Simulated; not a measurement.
System: TiO₂, space group Fm-3m (No. 225) (cell built by us, not taken from a database).

Input file:
```
crystal:
  lattice:
    - [0.0, 2.3886669657, 2.3886669657]
    - [2.3886669657, 0.0, 2.3886669657]
    - [2.3886669657, 2.3886669657, 0.0]
  atoms:
    - { symbol: Ti, position: [0.0, 0.0, 0.0] }
    - { symbol: O, position: [0.75, 0.75, 0.75] }
    - { symbol: O, position: [0.25, 0.25, 0.25] }
kpoints:
  mp_grid: { grid: [8, 8, 8] }
hamiltonian:
  xc: pbesol
scf:
  occupations: { method: fixed }
phonons:
  method: dfpt
  dielectric: true
  qpoints: [[0, 0, 0]]
  rigid_motions: translations
```

Run as:
```bash
dft run input.yaml --threads 2 --pin off --max-ram 29491MiB --backend cpu --events-out ev --progress --plain --runs-dir out
```

Method: Born effective charges by linear response at the zone centre, in units of the proton charge, Cartesian axes of the given cell; DFT, PBEsol, plane waves, PAW. Level: PBEsol, no spin polarisation.

periodic directions 3; potentials PAW; wave cutoff 420 eV; k mesh 8×8×8.

What does the calculation give for the mean Born effective charge of each atom? The cases: Ti; O 1; O 2.

The largest in size is that of Ti, 6.58 e, and the charges add up to 0.00 e. The charges are isotropic.

| atom | mean Born effective charge (e) |
| --- | --- |
| Ti | 6.579 |
| O 1 | −3.290 |
| O 2 | −3.290 |

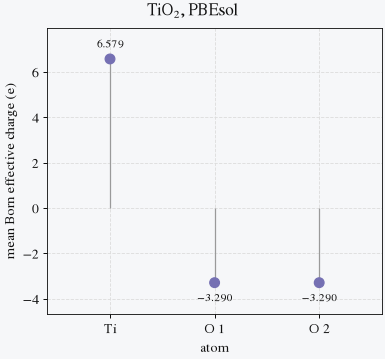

Timing: the PBEsol phonon run behind this took 23 s of wall time on 2 threads of AMD EPYC 7R13 (Zen 3), with a peak memory of 0.52 GiB. The host was shared, and the program was a development build.
